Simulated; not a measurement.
Band-structure calculation, with input and output: ZrO₂

- system: ZrO₂ (I4/mmm, 3 atoms in the cell)
- method: DFT, PBE, plane waves, PAW, no spin polarisation

The structure was built on a prototype by a generator. The geometry comes from this level: r2SCAN (a point of a series of strains). It belongs to a series of runs on one base structure; here: uniaxial_z strain -1.0%. Figures and captions count atoms from 1; the log counts them from 0 in places.

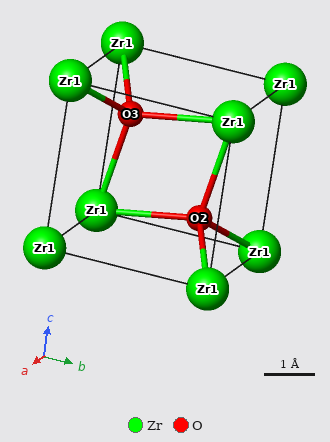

Figure 1. The input geometry (ball-and-stick view of the reduced cell, seen slightly off an axis; atoms are numbered from 1 in the order of the input). Near neighbours in the crystal (not all of them lie inside the picture): Zr has 8 O at 2.20 Å; O has 4 Zr at 2.20 Å.

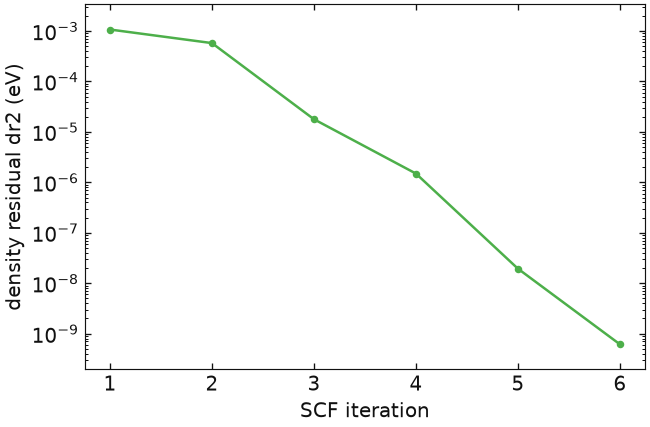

Figure 2. Convergence of the self-consistent field: density residual dr2 against the SCF iteration. The residual falls at every step.

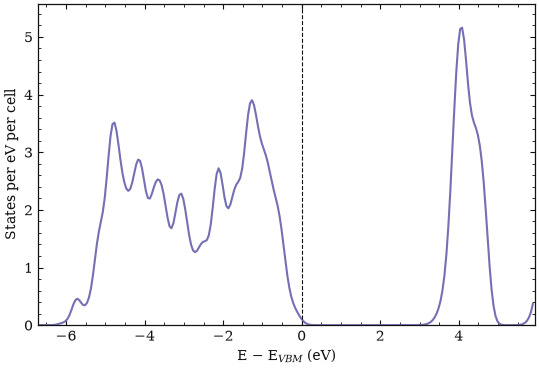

Figure 3. Density of states (the curve is built from the levels of the k mesh with Gaussians 0.3 eV wide, which also blur the band edges), with energies from the valence-band top. There is a gap of 3.27 eV on the k-point mesh. Small ripples come from the finite k-point mesh.

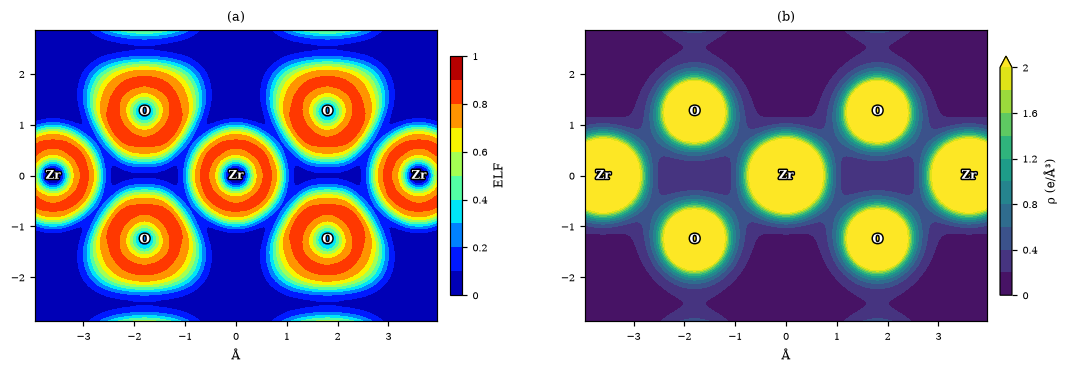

Figure 4. (a) ELF; (b) valence charge density (pseudo) on the (010) plane of the conventional cell. The plane passes through Zr and O nuclei. Zr–O (2.20 Å): ρ is about 0.54 e/Å³ halfway; the ELF peaks at about 0.85 in the valence shell of O, 0.6 Å from its nucleus, and drops to about 0.20 between the two atoms. Away from the nuclei the density in this plane falls to 0.02 e/Å³ at its lowest. The strong features right at Zr lie inside the PAW spheres (semicore, d or f shells) and say nothing about bonding. In a PAW calculation such maps are meaningful between the atoms, not at the nuclei.

These pictures come from the run below.

Input file:
```yaml
crystal:
  lattice:
    - [0.0, 2.544713586, 2.5192664501]
    - [2.544713586, 0.0, 2.5192664501]
    - [2.544713586, 2.544713586, 0.0]
  atoms:
    - { symbol: Zr, position: [0.0, 0.0, 0.0] }
    - { symbol: O, position: [0.25, 0.25, 0.25] }
    - { symbol: O, position: [0.75, 0.75, 0.75] }
kpoints:
  mp_grid: { grid: [8, 8, 8] }
  band_path:
    path:
      - [0.0, 0.0, 0.0]
      - [0.5, 0.0, 0.5]
      - [0.625, 0.25, 0.625]
      - [0.375, 0.375, 0.75]
      - [0.5, 0.5, 0.5]
      - [0.5, 0.25, 0.75]
      - [0.5, 0.5, 0.0]
    npoints: 1
hamiltonian:
  xc: pbe
scf:
  occupations: { method: fermi_dirac, width: 0.02 }
  n_extra_bands: 4
output:
  forces: true
  stress: true
  eigenvalues: true
  write_density: true
  write_potential: true
  elf: true
  volumetric_format: npy
```

Launch command:
```bash
dft run input.yaml --threads 2 --pin off --max-ram 2211MiB --backend cpu --events-out ev --progress --plain --runs-dir out
```

Log:
```
scf.n_extra_bands = 4 over 12 filled bands (N_el = 24.0): the run solves 16 bands
Engine: dft, x86_64-unknown-linux-gnu
Pseudopotentials: kind: paw
Pseudopotential: Zr, paw, valence charge 12, recommended cutoff 420 eV (normal), Zr.paw
Pseudopotential: O, paw, valence charge 6, recommended cutoff 420 eV (normal), O.paw
Functional definition: PBE
  parameter kappa = 0.804
  parameter beta = 0.06672455060314922
  exchange = pbe_x(kappa = kappa, mu = beta*pi^2/3)
  correlation = pbe_c(beta = beta)
Crystal: 3 atoms, lattice volume = 32.627 Å³
Basis set: ecut = 420 eV, 629 PW (Γ), exchange–correlation on 48×48×50 points (8 copies of the dense FFT grid, shifted against one another)
Bands: 16, of which v1, the nominal top of the filled ones, is band 12 counted from 1 (11 counted from 0)
Symmetry: 16 space group operations
Space group: I4/mmm (ITA 139), of the structure as read, at distance tolerance 3.2e-5 Å
k-points: 59 of 512
Non-local potential: Zr, projectors of the file, l = 0: 3, l = 1: 2, l = 2: 2, l = 3: 2
Non-local potential: O, projectors of the file, l = 0: 2, l = 1: 2, l = 2: 1
PAW form: soft (Blöchl's): semilocal exchange-correlation on the pseudo side does not see the compensation charge
PAW one-centre angular grid: Zr, 590 points (default); XC on 64 Gauss nodes
PAW one-centre angular grid: O, 110 points (default); XC on 64 Gauss nodes
Initial density: superposition of atomic densities (neutral atoms: chi_scale 0, normalization atom), corrected by the library's trained network
Initial wavefunctions: pseudopotential atomic-orbital guess
Functional: x = pbe(κ = 0.804, μ = 0.2195149727645171), c = pbe(β = 0.06672455060314922)
SCF iter   1: F=—  HF=-5323.800922 eV  |F-HF|=—  |Δ(HF+E_count)|=         —  Δρ=2.23e-3  dr2=1.07e-3  ethr=1.77e-3  ⟨swp⟩=6.0  Hψ=4467  notcnv=0
preconditioner: auto → none  [insulator: Δε(μ)=3.300 eV  Ē_g=17.341 eV  σ=0.020 eV  W_gap=1.00  n_scr=14 (ndim 8)  ℏωp=30.5 eV  f_vac=0.022  D(μ)=0.00/eV (n_scr^D=0)  ε∞_Penn≈4.1]
SCF iter   2: F=—  HF=-5323.800831 eV  |F-HF|=—  |Δ(HF+E_count)|=   9.06e-5  Δρ=1.52e-3  dr2=5.76e-4  ethr=4.48e-6  ⟨swp⟩=2.0  Hψ=2353  notcnv=0
SCF iter   3: F=—  HF=-5323.800725 eV  |F-HF|=—  |Δ(HF+E_count)|=   1.07e-4  Δρ=5.97e-4  dr2=1.78e-5  ethr=2.40e-6  ⟨swp⟩=2.0  Hψ=1340  notcnv=0
SCF iter   4: F=—  HF=-5323.800766 eV  |F-HF|=—  |Δ(HF+E_count)|=   4.18e-5  Δρ=1.62e-4  dr2=1.49e-6  ethr=7.41e-8  ⟨swp⟩=2.0  Hψ=1623  notcnv=0
iter 5 did not close the SCF: its close was put off for the readings that it lacked (scf_convergence_deferred on its scf_iter line)
SCF iter   5: F=-5323.800773 eV  HF=-5323.800773 eV  |F-HF|=3.23e-8  |Δ(HF+E_count)|=   6.98e-6  Δρ=1.40e-5  dr2=1.94e-8  ethr=6.19e-9  ⟨swp⟩=2.0  Hψ=1649  notcnv=0
SCF iter   6: F=-5323.800773 eV  HF=-5323.800773 eV  |F-HF|=1.64e-11  |Δ(HF+E_count)|=   3.88e-8  Δρ=1.96e-6  dr2=6.14e-10  ethr=8.10e-11  ⟨swp⟩=5.6  Hψ=5587  notcnv=0
SCF 1 converged in 6 iterations: F = -5323.800773 eV  dr2 = 6.14e-10
  greatest PAW one-centre occupation: 0.995 electrons in one spin orbital (limit 2), on the Zr atom at site 0 (counted from 0), in its partial waves of l = 0
NSCF: frozen V_eff on 7 k-points
SCF converged after 6 iterations
Free energy (F): -5323.800773 eV
Harris-Foulkes:  -5323.800773 eV  (|F-HF|=1.64e-11)
Internal energy: -5323.800773 eV  (E = F + TS)
E sigma→0 (E₀):  -5323.800773 eV
Fermi energy:    14.030364 eV
--- Per-component energies (eV) ---
  E_band       = -56.794596
  E_kinetic    = 688.970928
  E_local      = -1132.012060  (includes V_loc(G=0)·N_el)
  E_nonlocal   = 171.187769
  E_hartree    = 374.265877
  E_xc         = -312.381652
  E_vxc        = -383.414534  (∫ρ·V_xc dr)
  E_paw        = -3268.945153  (= ΣΔE_a)
  E_vpaw       = -150.062681  (= ΣTr[D̂ρ^β])
  E_aug_tail   = 0.005036  (compensation charges beyond the density's cutoff)
  E_ewald      = -1844.891518
  E_smearing   = -0.000000  (= −TS)
  E_closure    = -0.000000  (closes the sum)
  Σ components = -5323.800773   (vs F -5323.800773, Δ=0.00e0)
--- Forces (eV/Å), atoms counted from 1 ---
  atom   1  Zr    -0.00000000     0.00000000     0.00000000
  atom   2  O      0.00000000     0.00000000     0.00000000
  atom   3  O      0.00000000     0.00000000     0.00000000
  max |Σ_I F_I| component: 3.16e-30 eV/Å
--- Stress (GPa, compression-positive) ---
        4.913690       0.000000       0.000000
        0.000000       4.913690      -0.000000
        0.000000       0.000000       9.342614
  P = ⅓ Tr σ = 6.3900 GPa (63.900 kbar)
--- Band table (eV; the first three rows and the last of 59) ---
  k-point 0: bands = ["-35.7093", "-13.5327", "-13.5289", "-13.5289", "-5.9252", "-3.3251", "7.0233", "7.0363", "7.0363", "11.7437", "11.7437", "11.8746", "15.6640", "15.7549", "18.9836", "21.8107"]
  k-point 1: bands = ["-35.7020", "-13.6478", "-13.5419", "-13.5401", "-5.7012", "-3.4849", "7.1818", "7.1869", "7.4587", "11.3980", "11.4655", "11.5665", "15.9616", "16.0382", "19.4494", "21.2874"]
  k-point 2: bands = ["-35.6845", "-13.9118", "-13.5671", "-13.5670", "-5.2234", "-3.7669", "7.5532", "7.5626", "8.4619", "10.6801", "10.9840", "11.0465", "16.4006", "16.4342", "19.2227", "21.1434"]
  k-point 58: bands = ["-35.6421", "-14.3022", "-13.7159", "-13.7159", "-4.6045", "-3.7196", "6.3332", "9.1586", "9.1586", "10.7686", "10.7686", "12.3964", "16.1714", "17.1138", "18.3341", "19.7280"]
```

File bands.tsv:
```
# k_distance	band_0	band_1	band_2	band_3	band_4	band_5	band_6	band_7	band_8	band_9	band_10	band_11	band_12	band_13	band_14	band_15
# fermi_ev = 14.030364
# lock_threshold_ev = 1e-6
# [0, 0, 0] at k_distance = 0.000000
# [0.5, 0, 0.5] at k_distance = 1.234556
# [0.625, 0.25, 0.625] at k_distance = 1.673248
# [0.375, 0.375, 0.75] at k_distance = 2.430535
# [0.5, 0.5, 0.5] at k_distance = 3.191642
# [0.5, 0.25, 0.75] at k_distance = 4.069026
# [0.5, 0.5, 0] at k_distance = 5.929197
# levels_relative_to = fermi_ev
# free_energy_ev = -5323.800773
# largest_residual_norms_ev = 1.593e-3 7.414e-4 5.714e-4 8.205e-4 2.138e-4 8.746e-4 5.410e-4 1.266e-3 1.186e-3 8.202e-4 1.090e-3 1.414e-3 1.389e-3 1.178e-3 1.392e-3 1.288e-3
0.000000	-49.739640	-27.563072	-27.559243	-27.559243	-19.955554	-17.355430	-7.007047	-6.994046	-6.994046	-2.286694	-2.286694	-2.155814	1.633643	1.724584	4.953250	7.780346
1.234556	-49.674099	-28.336083	-27.748369	-27.734721	-18.576878	-17.785257	-7.684510	-4.902145	-4.835678	-3.305468	-3.128140	-1.743209	2.119378	3.088597	4.169531	5.605527
1.673248	-49.675247	-28.181080	-27.932090	-27.706254	-18.398970	-17.969972	-7.061732	-5.339811	-4.795591	-3.933168	-2.916135	-2.077944	2.364453	3.089704	4.507718	5.085816
2.430535	-49.674266	-28.180289	-27.931943	-27.710456	-18.445348	-17.936746	-7.082448	-5.354704	-4.808393	-3.963148	-2.930672	-1.971567	2.351345	3.101946	4.622086	5.081138
3.191642	-49.689956	-28.277584	-27.635179	-27.632412	-18.986433	-17.693326	-5.997612	-5.947859	-4.253992	-4.190699	-3.359069	-3.353007	2.310253	2.348981	4.467467	6.858637
4.069026	-49.673227	-28.054555	-28.053521	-27.744523	-18.192940	-18.146027	-6.496194	-6.416707	-4.134316	-4.098889	-3.066673	-1.884382	2.754963	2.957907	4.668094	4.727599
5.929197	-49.672464	-28.332533	-27.746230	-27.746230	-18.634900	-17.749963	-7.697196	-4.871756	-4.871756	-3.261748	-3.261748	-1.634012	2.141014	3.083464	4.303695	5.697668
```

File v_z.tsv:
```
# z_ang	v_es[eV]	v_tot[eV]
# format = dft-planar-average/11
# xc	pbe
# density_cutoff_ev	1680
# datasets	Zr=:simpson_from_first_knot:soft	O=:simpson_from_first_knot:soft
# lattice	0.000000000	2.544713586	2.519266450
# lattice	2.544713586	0.000000000	2.519266450
# lattice	2.544713586	2.544713586	0.000000000
# sites	3
# site	40	0.000000000	0.000000000	0.000000000
# site	8	1.272356793	1.272356793	1.259633225
# site	8	3.817070379	3.817070379	3.778899675
0.000000	-9.381568e-1	-1.480386e1
0.143951	-1.108590e0	-1.498469e1
0.287901	-1.156898e0	-1.497210e1
0.431852	-6.780727e-1	-1.430033e1
0.575803	3.470886e-1	-1.291889e1
0.719754	1.843524e0	-1.087038e1
0.863704	3.723559e0	-8.351793e0
1.007655	5.798196e0	-5.553925e0
1.151606	7.911051e0	-2.726436e0
1.295557	9.964077e0	-2.098785e-1
1.439507	1.187724e1	2.073963e0
1.583458	1.354942e1	4.133817e0
1.727409	1.471423e1	5.484901e0
1.871360	1.471423e1	5.484901e0
2.015310	1.354942e1	4.133817e0
2.159261	1.187724e1	2.073963e0
2.303212	9.964077e0	-2.098785e-1
2.447163	7.911051e0	-2.726436e0
2.591113	5.798196e0	-5.553925e0
2.735064	3.723559e0	-8.351793e0
2.879015	1.843524e0	-1.087038e1
3.022966	3.470886e-1	-1.291889e1
3.166916	-6.780727e-1	-1.430033e1
3.310867	-1.156898e0	-1.497210e1
3.454818	-1.108590e0	-1.498469e1
```

Summary:

| quantity | value |
| --- | --- |
| outcome | converged |
| space group (tolerance 0.01 Å) | I4/mmm (139) |
| electrons treated | 24 |
| free energy | −5323.8008 eV |
| Fermi energy | 14.030 eV |
| gap on the k-point mesh | 3.27 eV |
| pressure | 6.39 GPa |
| largest force (length of the vector) | under 0.001 eV/Å |
| hardware | 2 threads of Intel Xeon (Granite Rapids), 128 GiB of memory available, shared host |
| wall time | 0.97 s (CPU time 1.7 s) |
| peak memory | 0.37 GiB |
